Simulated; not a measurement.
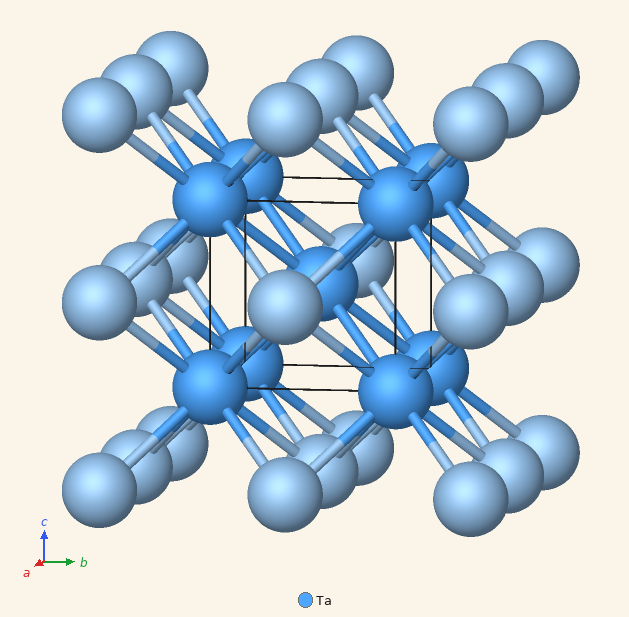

A ball-and-stick rendering, viewed slightly off an axis. The outline marks the conventional unit cell. Atoms just outside the outline that bond to atoms inside are added, in fainter colours.

Ta, body-centred cubic (W type), space group Im-3m (No. 229), a = 3.319 Å, b = 3.319 Å, c = 3.319 Å, α = 90.00°, β = 90.00°, γ = 90.00°. The structure comes from a structure based on an entry of the Crystallography Open Database. Earlier steps of the study may have refined or changed the cell and positions. It went into a calculation with the program.

This one geometry was computed with an electronic-structure code (DFT, plane waves, PAW) at three levels of theory: r2SCAN, PBE and PBE with spin-orbit coupling.

Which level gives the highest pressure at this volume, and what does that say about its equilibrium volume?

Highest: PBE (0.0 GPa) and PBE with spin-orbit coupling (-0.1 GPa), which points to the largest equilibrium volume. Lowest, with the smallest volume: r2SCAN (-2.6 GPa). Levels within 0.5 GPa of each other can't be told apart.

How does the band gap change with the level of theory?

All levels give a metal.

Collect the results in a table.

| level | cutoff (eV) | k-mesh of the run's cell | gap (eV) | pressure (GPa) |
| --- | --- | --- | --- | --- |
| r2SCAN | 500 | 24×24×24 | metal | -2.6 |
| PBE | 420 | 24×24×24 | metal | 0.0 |
| PBE with spin-orbit coupling | 420 | 24×24×24 | metal | -0.1 |

Gaps are taken on the k-mesh, the band path or extra points of each run.

Wall times: PBE single point, 19 s; r2SCAN single point, 32 s; PBE single point with spin-orbit coupling, 36 s. They ran on one thread of Arm Neoverse V2. Launch command: `dft run input.yaml --threads 1 --pin off --max-ram 2560MiB --backend cpu --events-out ev --progress --plain --runs-dir out`. Each time covers all that its run computed. The hosts were shared, so the times are rough. The program was a development build.
